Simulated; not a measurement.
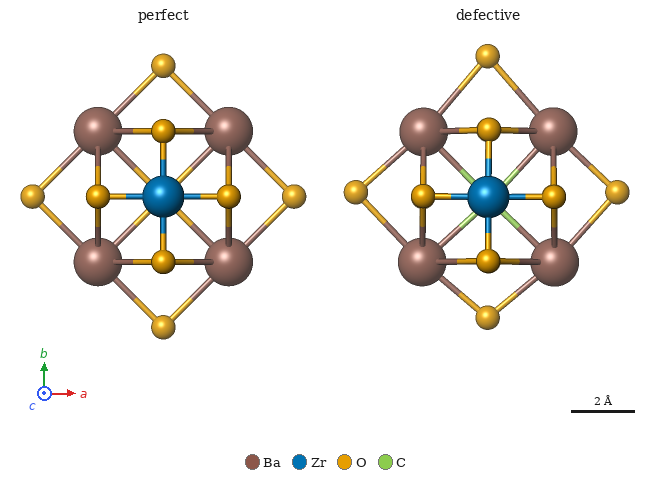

Left: perfect BaZrO3. Right: the same region with one point defect, after relaxing the atoms in a supercell of 40 sites. Style: ball-and-stick. Shown: the atoms within 4.6 Å of one point, in a slice 5.0 Å thick across the line of sight, along the c axis.

These are results of DFT, PBEsol, PAW, plane waves, not measurements. Set-up: plane-wave cutoff 420 eV; k-point mesh 1 × 1 × 1; mesh shifted by (0.25, 0.25, 0.25); collinear spin. Fermi-Dirac smearing of 0.01 eV. The axes drawn are those of the host's conventional cell.

Which defect is it?

Answer. An oxygen atom is replaced by carbon.

The charge state of the cell is 0.

What does the relaxation do around it?

Answer. In the host the O atom has 2 Zr at 2.09 Å; the C atom ends with 2 Zr at 2.22 Å. Of the host's atoms, an oxygen atom moves furthest from its site, by 0.53 Å. The C atom itself moves about 0.13 Å from where it was put, the exact value depending on how a shift of the host is counted. The cell's net moment is 2.00 μB.

Limits of the set-up: the periodic images lie only 8.4 Å apart, so the values are limited by the cell's size.

The PBEsol relaxation behind this (40 atoms in its input) took 16 s of wall time on one NVIDIA GB300 GPU, with 8 threads of Arm Neoverse V2. Command: `dft run in.yaml --threads 8 --pin off --max-ram 118750MiB --runs-dir r --events-out ev --progress --plain --backend cuda --devices 0,`. The machine was shared, and the program was a development build.
